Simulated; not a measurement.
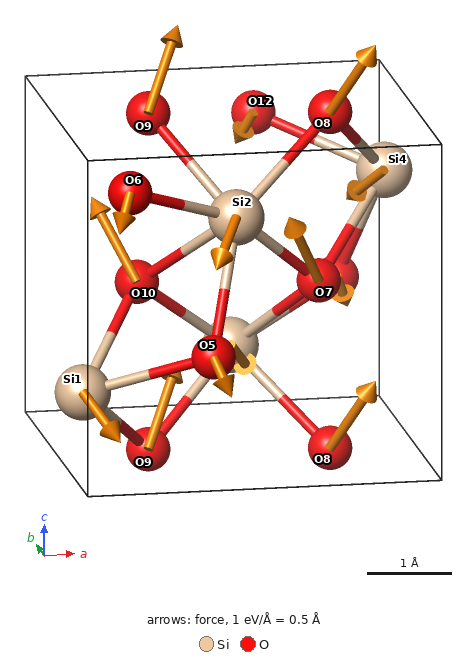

Starting geometry of a crystal of SiO$_{2}$ (built on the polar orthorhombic host type) with the computed forces as orange arrows. Style: ball-and-stick. Shown: the cell of the calculation, slightly off an axis.

Theory: DFT, PBE, plane waves, PAW.

The input:
```yaml
crystal:
  lattice:
    - [4.30842976, 0.0, 0.0]
    - [0.0, 4.13120494, 0.0]
    - [0.0, 0.0, 4.15425275]
  atoms:
    - { symbol: Si, position: [0.033006, 0.26747918, 0.24144035] }
    - { symbol: Si, position: [0.466994, 0.26747918, 0.74144035] }
    - { symbol: Si, position: [0.533006, 0.73252082, 0.24144035] }
    - { symbol: Si, position: [0.966994, 0.73252082, 0.74144035] }
    - { symbol: O, position: [0.36787255, 0.0713546, 0.37926726] }
    - { symbol: O, position: [0.13212745, 0.0713546, 0.87926726] }
    - { symbol: O, position: [0.73394852, 0.46011695, 0.49229239] }
    - { symbol: O, position: [0.76605148, 0.46011695, 0.99229239] }
    - { symbol: O, position: [0.26605148, 0.53988305, 0.99229239] }
    - { symbol: O, position: [0.23394852, 0.53988305, 0.49229239] }
    - { symbol: O, position: [0.86787255, 0.9286454, 0.37926726] }
    - { symbol: O, position: [0.63212745, 0.9286454, 0.87926726] }
kpoints:
  mp_grid: { grid: [6, 6, 6] }
hamiltonian:
  xc: pbe
scf:
  occupations: { method: fermi_dirac, width: 0.02 }
relax:
  f_tol: 0.005
  cell: {}
output:
  write_density: true
  write_potential: true
  elf: true
  volumetric_format: npy
```

What follows when this structure is relaxed?

Answer. It isn't relaxed: the largest force vector, on O atoms, is 2.35 eV/Å. The final displacements follow the starting forces only in part (cosine between the two patterns 0.52). After 11 accepted moves (14 points after the start) the energy has fallen by 985 meV per atom. The largest force component goes from 1.9 to 0.00033 eV/Å. The pressure goes from 104.91 to 0.00 GPa. The SCF was repeated 3 times at an unchanged geometry on a basis and grid sized afresh for the cell, which shifted the energy by 51.5 meV per atom at most. The largest moves relative to the cell, 0.60 Å, are those of O7, O8, O9 and O10. O10 goes along [−2 −1 1]. Largest moves by element: O 0.60 Å, Si 0.38 Å. The volume changes by +28.0 %, with a 4.308 → 5.082 Å (+17.9 %), b 4.131 → 4.115 Å (−0.4 %), c 4.154 → 4.526 Å (+8.9 %). Among the contacts that change: Si1–O7 1.838 → 3.009 Å, Si1–Si3 2.886 → 3.269 Å, Si1–Si4 2.844 → 3.217 Å, Si1–O11 1.671 → 1.786 Å. Bonds break: Si1–O7 (1.84 → 3.01 Å), Si2–O8 (1.84 → 3.01 Å), Si3–O10 (1.84 → 3.01 Å), Si4–O9 (1.84 → 3.01 Å). Bond angles that change, for instance: O7–Si3–O12 132.9° → 168.7°, O5–Si3–O7 122.8° → 91.9°, Si1–O8–Si3 107.9° → 129.0°. The space group (tolerance 0.01 Å) goes from Pca2_1 (No. 29) to Pbcn (No. 60).

Run time: the PBE relaxation behind this (12 atoms in its input) took 15 s on one NVIDIA H100 GPU, with 2 threads of AMD EPYC 7R13 (Zen 3). The machine was shared with other jobs. The program was a development build.
